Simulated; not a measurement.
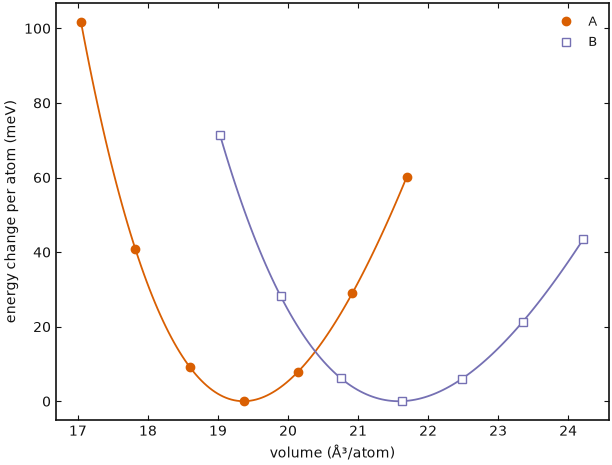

The figure compares two calculations of the energy against volume, each curve from its own zero. The first is for Ag, space group Pm-3m (No. 221).

The cell holds 1 atom.

Calculation: plane-wave DFT, scalar-relativistic PAW made under PBE with cores redone for the functional, no dispersion; the given relaxed cell is scaled uniformly, energy at zero smearing counts from the unscaled cell, pressure at the given Fermi-Dirac smearing is positive in compression. Level: PBEsol, no spin polarisation.

```json
{"setting": "wave cutoff", "value": "420 eV"}
{"setting": "smearing width", "value": "0.1 eV"}
{"setting": "k mesh", "value": "13×13×13"}
```

In the second, the level changes from PBEsol to revPBE, each curve being scaled from that level's own relaxed cell. The second calculation uses k mesh 18×18×18.

**Which of A and B is the second calculation, and what did the change do?**

B. The equilibrium volume rises from 19.36 to 21.58 Å³/atom (+11 %) and the bulk modulus falls from 88.3 to 56.6 GPa (−36 %).

V0 and the bulk modulus come from third-order Birch–Murnaghan fits.

Wall times: PBEsol equation of state (7 runs), 0.76 to 1 s each on 2 threads of Arm Neoverse V1; revPBE equation of state (7 runs), 1.7 to 2.6 s each on 2 threads (processor not recorded). This isn't a like-for-like benchmark. Some hosts were shared, so the times are rough. The program was a development build.
